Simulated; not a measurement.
# How the conductance of W/AlN/Mo changes with thickness, part 3 of 8

Aim: the conductance of W/AlN/Mo junctions as the barrier thickens. The lower electrode is W bcc(001), the upper one Mo bcc(001); the barrier is AlN zinc blende(001) (Al and Al faces). In the first transport cell, after relaxation, the nearest pair of electrode and barrier is W–Al at 2.82 Å, at a slant, at the lower face and Mo–Al at 2.78 Å, at a slant, at the upper one. All share a net of side 3.17 Å, which strains the lower electrode by +0.0 %, the upper one by +0.6 % and the barrier by +1.9 %, against typed lattice constants near PBE's. The first steps treat the bulk electrodes alone.

PBE DFT, plane waves, PAW files (the session's first sound run).

So far: The starting structure; Layer spacing of the electrode, electrode W bcc(001); Layer spacing of the electrode, electrode Mo bcc(001).

### Step 4. Relaxation

System of this step: W/AlN/Mo. The cell holds 17 atoms: 4 W, 5 Al, 4 N and 4 Mo. Cell: a = 3.170 Å, b = 3.170 Å, c = 38.856 Å, α = 90.0°, β = 90.0°, γ = 90.0°. Vacuum lies along c.

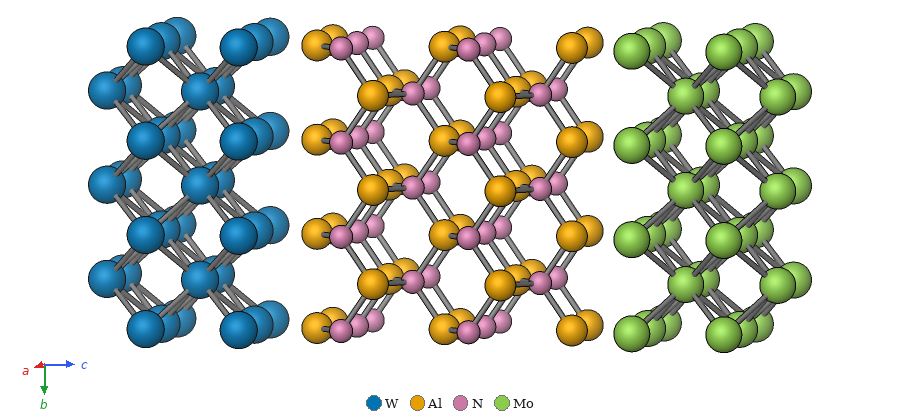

The cell of this step (tungsten blue, aluminium orange, nitrogen pink, molybdenum green). 2×3×1 cells are drawn. Some periodic images of atoms are drawn too.

The starting distances are typed guesses, too rough for a quantity that is exponential in distance. A short slab in vacuum serves: only the barrier and the layers next to it are taken over, and later cells can add or drop layers in the barrier's middle. The dipole correction removes the field that unlike faces would set up across the vacuum.

The input, input.yaml:

```yaml
crystal:
  lattice:
    - [3.17, 0.0, 0.0]
    - [0.0, 3.17, 0.0]
    - [0.0, 0.0, 38.8555329126]
  atoms:
    - { symbol: W, position: [0.5, 0.5, 0.2058908835] }
    - { symbol: W, position: [0.0, 0.0, 0.2466830148] }
    - { symbol: W, position: [0.5, 0.5, 0.2874751461] }
    - { symbol: W, position: [0.0, 0.0, 0.3282672774] }
    - { symbol: Al, position: [0.5, 0.0, 0.3901533248] }
    - { symbol: "N", position: [0.0, 0.0, 0.418089244] }
    - { symbol: Al, position: [0.0, 0.5, 0.4460251631] }
    - { symbol: "N", position: [0.5, 0.5, 0.4739610823] }
    - { symbol: Al, position: [0.5, 0.0, 0.5018970015] }
    - { symbol: "N", position: [0.0, 0.0, 0.5298329206] }
    - { symbol: Al, position: [0.0, 0.5, 0.5577688398] }
    - { symbol: "N", position: [0.5, 0.5, 0.5857047589] }
    - { symbol: Al, position: [0.5, 0.0, 0.6136406781] }
    - { symbol: Mo, position: [0.0, 0.0, 0.673045277] }
    - { symbol: Mo, position: [0.5, 0.5, 0.7133998902] }
    - { symbol: Mo, position: [0.0, 0.0, 0.7537545033] }
    - { symbol: Mo, position: [0.5, 0.5, 0.7941091165] }
kpoints:
  mp_grid: { grid: [8, 8, 1] }
scf:
  occupations: { method: fermi_dirac, width: 0.1 }
  max_iter: 150
hamiltonian:
  xc: pbe
efield:
  axis: 3
  dipole_correction: true
relax:
  f_tol: 0.04
  max_steps: 60
output:
  forces: true
```

Started as:

```sh
$ dft run input.yaml --threads 4 --pin off --max-ram 12288MiB --backend cpu --events-out ev --progress --plain --runs-dir out
```

Numbers of over 12 decimals in the logs are rounded to 6 here.

What it wrote:

```text
[...]
Crystal: 17 atoms, lattice volume = 390.455 Å³
Basis set: ecut = 420 eV, 7665 PW (Γ), exchange–correlation on 48×48×540 points (8 copies of the dense FFT grid, shifted against one another)
Bands: 91, of which v1, the nominal top of the filled ones, is band 74 counted from 1 (73 counted from 0)
Symmetry: 4 space group operations
[...]
k-points: 25 of 64
[...]
SCF iter   1: F=—  HF=-65589.015201 eV  |F-HF|=—  |Δ(HF+E_count)|=         —  Δρ=9.14e-3  dr2=1.42e1  ethr=1.77e-3  p=-0.002 e·Å  D=-8.07e-4 V/Å  ΔV_dip=0.03 eV  dr2_dipole=2.04e1  V_vac-E_F(+/−)=4.32/4.29 eV  ⟨swp⟩=8.6  Hψ=10830  notcnv=0
efield: sawtooth ramp at fractional position 0.9500 (placed from the atoms, in the widest stretch of the axis that holds none; the zero of the levels goes with the place), width 0.1000; the density the first Hamiltonian is built on has a dipole p = -0.002 e·Å; the dipole correction subtracts the counter field D = -8.07e-4 V/Å, which shifts the + side's vacuum level by +0.03 eV against the − side's; the planar-averaged density in the ramp window peaks in size at 1.2e-4 e/Å³
[...]
SCF iter   2: F=—  HF=-65588.910004 eV  |F-HF|=—  |Δ(HF+E_count)|=   1.05e-1  Δρ=2.49e-3  dr2=1.67e-1  ethr=1.77e-3  p=0.025 e·Å  D=1.18e-2 V/Å  ΔV_dip=-0.46 eV  dr2_dipole=1.35e-1  V_vac-E_F(+/−)=3.78/4.24 eV  ⟨swp⟩=2.0  Hψ=2832  notcnv=0  defer=1
[...]
SCF iter   6: F=-65588.910625 eV  HF=-65588.910639 eV  |F-HF|=1.35e-5  |Δ(HF+E_count)|=   1.30e-5  Δρ=6.12e-5  dr2=2.55e-5  ethr=2.72e-8  p=0.021 e·Å  D=9.51e-3 V/Å  ΔV_dip=-0.37 eV  dr2_dipole=2.90e-6  V_vac-E_F(+/−)=3.85/4.22 eV  ⟨swp⟩=3.2  Hψ=8829  notcnv=0
WARN: efield: at this solve's end the planar-averaged density reaches 1.31e-5 e/Å³ inside the ramp window [0.9243, 0.0757] (bound 1e-5 e/Å³); the window's nearer edge stands 5.06 Å from this solve's nearest atom along the axis. Its work functions, free energy, forces, stress, dipole, levels and responses can be off, and this figure does not tell by how much. A short vacuum, a low `basis.ecutwfc` or `basis.ecutrho_ratio` and negative occupations (`scf.occupations.method`) can put density there. See the manual's quickstart, § The vacuum guard
SCF 1 converged in 6 iterations: F = -65588.910625 eV  dr2 = 2.55e-5
[...]
relax step   1: F+E_penalty+E_count = -65588.91062522 eV  Δ(F+E_penalty+E_count) = +0.000e0 eV  max|allowed force component| = 1.689e0 eV/Å  Δτ_max = 0.0000 Å  (6 SCF iters, dr2 threshold 4.00e-5 eV, accepted)
[...]
SCF iter   1: F=—  HF=-65589.397623 eV  |F-HF|=—  |Δ(HF+E_count)|=         —  Δρ=1.29e-2  dr2=2.11e0  ethr=1.36e-3  p=0.021 e·Å  D=9.51e-3 V/Å  ΔV_dip=-0.37 eV  dr2_dipole=9.27e-1  V_vac-E_F(+/−)=3.95/4.32 eV  ⟨swp⟩=1.2  Hψ=8640  notcnv=0
efield: sawtooth ramp at fractional position 0.9500 (handed on by an earlier solve), width 0.1000; the density the first Hamiltonian is built on has a dipole p = 0.021 e·Å; the dipole correction subtracts the counter field D = 9.51e-3 V/Å, which shifts the + side's vacuum level by -0.37 eV against the − side's; the planar-averaged density in the ramp window peaks in size at 1.7e-5 e/Å³
[...]
SCF iter   2: F=—  HF=-65589.319309 eV  |F-HF|=—  |Δ(HF+E_count)|=   7.83e-2  Δρ=5.28e-3  dr2=4.19e-1  ethr=1.36e-3  p=0.011 e·Å  D=5.32e-3 V/Å  ΔV_dip=-0.21 eV  dr2_dipole=2.25e-1  V_vac-E_F(+/−)=3.74/3.94 eV  ⟨swp⟩=2.9  Hψ=3896  notcnv=0  defer=1
[...]
SCF iter   7: F=-65589.285230 eV  HF=-65589.285236 eV  |F-HF|=6.00e-6  |Δ(HF+E_count)|=   4.19e-6  Δρ=3.72e-5  dr2=9.02e-6  ethr=6.80e-8  p=0.016 e·Å  D=7.25e-3 V/Å  ΔV_dip=-0.28 eV  dr2_dipole=1.42e-6  V_vac-E_F(+/−)=3.84/4.12 eV  ⟨swp⟩=3.0  Hψ=8286  notcnv=0
[...]
SCF 2 converged in 7 iterations: F = -65589.285230 eV  dr2 = 9.02e-6
[...]
relax step   2: F+E_penalty+E_count = -65589.28522997 eV  Δ(F+E_penalty+E_count) = -3.746e-1 eV  max|allowed force component| = 1.737e0 eV/Å  Δτ_max = 0.1947 Å  (7 SCF iters, dr2 threshold 1.00e-4 eV, accepted)
SCF iter   1: F=—  HF=-65589.840102 eV  |F-HF|=—  |Δ(HF+E_count)|=         —  Δρ=2.16e-2  dr2=2.85e1  ethr=3.10e-3  p=0.016 e·Å  D=7.25e-3 V/Å  ΔV_dip=-0.28 eV  dr2_dipole=1.23e0  V_vac-E_F(+/−)=3.81/4.10 eV  ⟨swp⟩=5.6  Hψ=5888  notcnv=0  defer=2
[...]
SCF iter   6: F=-65589.445750 eV  HF=-65589.445763 eV  |F-HF|=1.28e-5  |Δ(HF+E_count)|=   3.34e-6  Δρ=5.82e-5  dr2=3.15e-5  ethr=6.80e-8  p=0.017 e·Å  D=7.68e-3 V/Å  ΔV_dip=-0.30 eV  dr2_dipole=4.59e-7  V_vac-E_F(+/−)=3.79/4.09 eV  ⟨swp⟩=3.8  Hψ=8535  notcnv=0
SCF 3 converged in 6 iterations: F = -65589.445750 eV  dr2 = 3.15e-5
relax step   3: F+E_penalty+E_count = -65589.44575040 eV  Δ(F+E_penalty+E_count) = -1.605e-1 eV  max|allowed force component| = 2.361e-1 eV/Å  Δτ_max = 0.1942 Å  (6 SCF iters, dr2 threshold 1.00e-4 eV, accepted)
[...]
relax step   4: F+E_penalty+E_count = -65589.45515333 eV  Δ(F+E_penalty+E_count) = -9.403e-3 eV  max|allowed force component| = 1.218e-1 eV/Å  Δτ_max = 0.0362 Å  (6 SCF iters, dr2 threshold 3.48e-6 eV, accepted)
[...]
relax step   5: F+E_penalty+E_count = -65589.45698359 eV  Δ(F+E_penalty+E_count) = -1.830e-3 eV  max|allowed force component| = 4.029e-2 eV/Å  Δτ_max = 0.0124 Å  (7 SCF iters, accepted)
SCF iter   1: F=—  HF=-65589.457515 eV  |F-HF|=—  |Δ(HF+E_count)|=         —  Δρ=7.15e-4  dr2=2.63e-2  ethr=5.55e-5  p=0.016 e·Å  D=7.65e-3 V/Å  ΔV_dip=-0.30 eV  dr2_dipole=2.63e-3  V_vac-E_F(+/−)=3.80/4.10 eV  ⟨swp⟩=2.0  Hψ=3343  notcnv=0  defer=4
[...]
SCF iter   7: F=-65589.457179 eV  HF=-65589.457179 eV  |F-HF|=5.36e-9  |Δ(HF+E_count)|=   1.38e-8  Δρ=1.92e-6  dr2=3.55e-8  ethr=6.80e-11  p=0.016 e·Å  D=7.64e-3 V/Å  ΔV_dip=-0.30 eV  dr2_dipole=1.77e-9  V_vac-E_F(+/−)=3.80/4.10 eV  ⟨swp⟩=5.0  Hψ=7449  notcnv=0
SCF 6 converged in 7 iterations: F = -65589.457179 eV  dr2 = 3.55e-8
relax step   6: F+E_penalty+E_count = -65589.45717854 eV  Δ(F+E_penalty+E_count) = -1.950e-4 eV  max|allowed force component| = 2.318e-2 eV/Å  Δτ_max = 0.0059 Å  (7 SCF iters, accepted)
SCF converged after 7 iterations
Free energy (F): -65589.457179 eV
[...]
Internal energy: -65589.073534 eV  (E = F + TS)
E sigma→0 (E₀):  -65589.265356 eV
Entropy (-TS):   -0.383645 eV (-22.567 meV/atom)
Fermi energy:    7.603109 eV
Dipole field:    D = 0.007682 V/Å  (p = 0.016576 e·Å, saw-weighted, corrected)
Work function:   Φ+ = 3.8041 eV   Φ− = 4.1027 eV
Levels:          The Fermi level and band energies are counted from a zero that moves with the ramp; work functions are not
[...]
--- Forces (eV/Å), atoms counted from 1 ---
  atom   1  W      0.00000000     0.00000000     0.00055177
  atom   2  W      0.00000000     0.00000000     0.00055356
  atom   3  W     -0.00000000     0.00000000    -0.00083686
  atom   4  W      0.00000000     0.00000000     0.00083721
  atom   5  Al     0.00000000     0.00000000     0.00483401
  atom   6  N     -0.00000000     0.00000000    -0.01764937
  atom   7  Al     0.00000000     0.00000000     0.00177712
  atom   8  N      0.00000000     0.00000000     0.02317797
  atom   9  Al     0.00000000     0.00000000     0.00199724
  atom  10  N     -0.00000000     0.00000000    -0.01871787
  atom  11  Al     0.00000000     0.00000000     0.00771504
  atom  12  N     -0.00000000     0.00000000    -0.00526649
  atom  13  Al     0.00000000     0.00000000     0.00409167
  atom  14  Mo    -0.00000000     0.00000000    -0.00136666
  atom  15  Mo    -0.00000000     0.00000000    -0.00179008
  atom  16  Mo    -0.00000000     0.00000000    -0.00022091
  atom  17  Mo     0.00000000     0.00000000     0.00036306
  max |Σ_I F_I| component: 5.04e-5 eV/Å
--- Relaxed structure (6 steps of the walk, 6 accepted, 0 SCFs on fresh bases) ---
  F+E_penalty+E_count = -65589.45717854 eV   max|allowed force component| = 2.318e-2 eV/Å
  atoms:
    - { symbol: W, position: [0.500000, 0.500000, 0.212513] }
    - { symbol: W, position: [3.2923563325690125e-18, 0.0, 0.248296] }
    - { symbol: W, position: [0.500000, 0.500000, 0.291845] }
    - { symbol: W, position: [2.019754124571049e-18, 0.0, 0.329257] }
    - { symbol: Al, position: [0.500000, 0.0, 0.389272] }
    - { symbol: N, position: [1.0937299286322442e-18, 0.0, 0.418625] }
    - { symbol: Al, position: [1.5160483986447472e-18, 0.500000, 0.446768] }
    - { symbol: N, position: [0.500000, 0.500000, 0.474065] }
    - { symbol: Al, position: [0.500000, 0.0, 0.502276] }
    - { symbol: N, position: [-4.184715896837653e-19, 0.0, 0.529628] }
    - { symbol: Al, position: [0, 0.500000, 0.557786] }
    - { symbol: N, position: [0.500000, 0.500000, 0.585069] }
    - { symbol: Al, position: [0.500000, 0.0, 0.614039] }
    - { symbol: Mo, position: [-5.032554821281643e-19, 0.0, 0.672799] }
    - { symbol: Mo, position: [0.500000, 0.500000, 0.708282] }
    - { symbol: Mo, position: [-2.9718561017959924e-18, 0.0, 0.752299] }
    - { symbol: Mo, position: [0.500000, 0.500000, 0.786881] }
```

Elapsed: 1.9 min, on 4 threads of Arm Neoverse V1, shared host; peak memory 1.3 GiB; 7.3 min of CPU time.

This run has no spin polarisation although its electron count is odd.

Step by step:

```
step  energy less that of the first step (eV)  largest force component (eV/Å)
   1                                   0.0000                          1.6891
   2                                  -0.3746                          1.7373
   3                                  -0.5351                          0.2361
   4                                  -0.5445                          0.1218
   5                                  -0.5464                          0.0403
   6                                  -0.5466                          0.0232
```

Forces are held to the 4 operations that the run works with; a distortion that breaks them can't arise in this run.

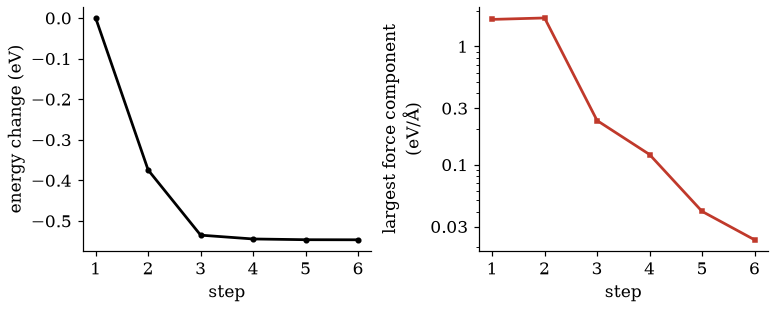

Energy and largest force along the relaxation.

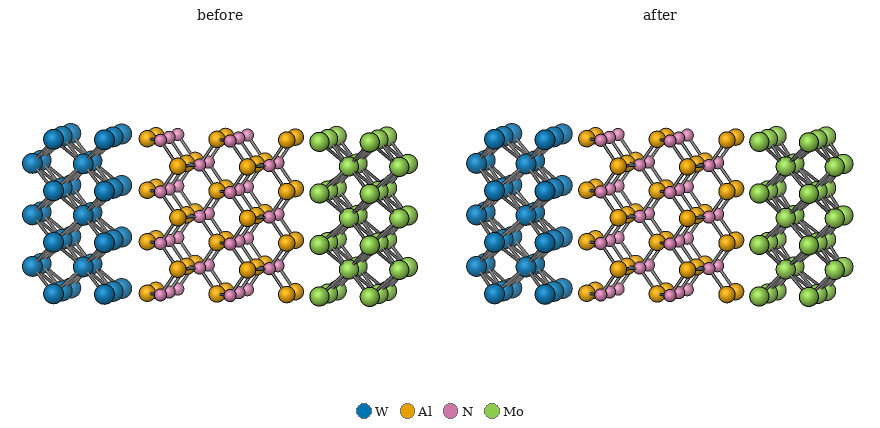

Before and after, at one scale.

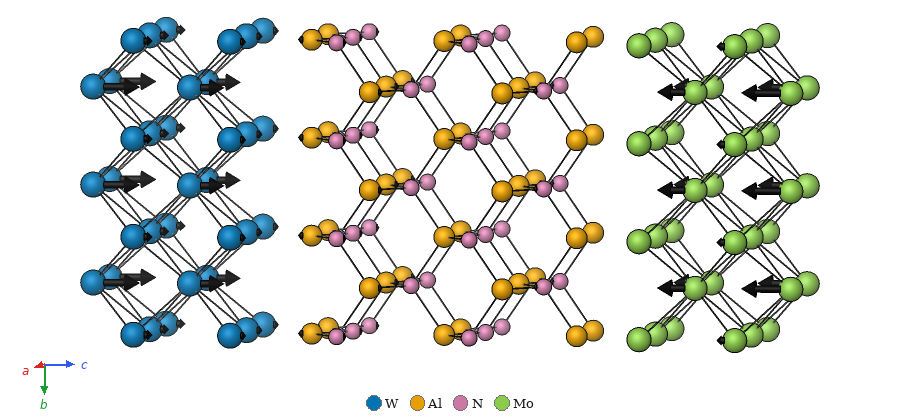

Displacements in the relaxation, exaggerated; the longest in the cell stands for 0.28 Å. 2×3×1 cells are drawn. Some periodic images of atoms are drawn too.

The atoms that moved most (Å):

```
atom     dx     dy      dz  length
Mo17  0.000  0.000  -0.281   0.281
  W1  0.000  0.000   0.257   0.257
Mo15  0.000  0.000  -0.199   0.199
  W3  0.000  0.000   0.170   0.170
  W2  0.000  0.000   0.063   0.063
Mo16  0.000  0.000  -0.057   0.057
  W4  0.000  0.000   0.038   0.038
 Al5  0.000  0.000  -0.034   0.034
```

Numbers from this step:

```yaml
free_energy: -65589.4572 eV
fermi_energy: 7.603 eV
```

The largest force component on a free atom ends at 0.023 eV/Å. At one or more of this run's solves the program warned of density in the dipole ramp over its bound, where dipole, forces and levels can be off.

(Continued in part 4 of 8.)

[Logs are printed without paths, hosts, clocks, repeated set-up lines and the standing remarks that a program may print on its own settings, such as how far it seeks lower states.]

[Hosts, paths, dates, database ids (printed as entryN), source tags and the programs' standing remarks are cut or masked in the printed files.]
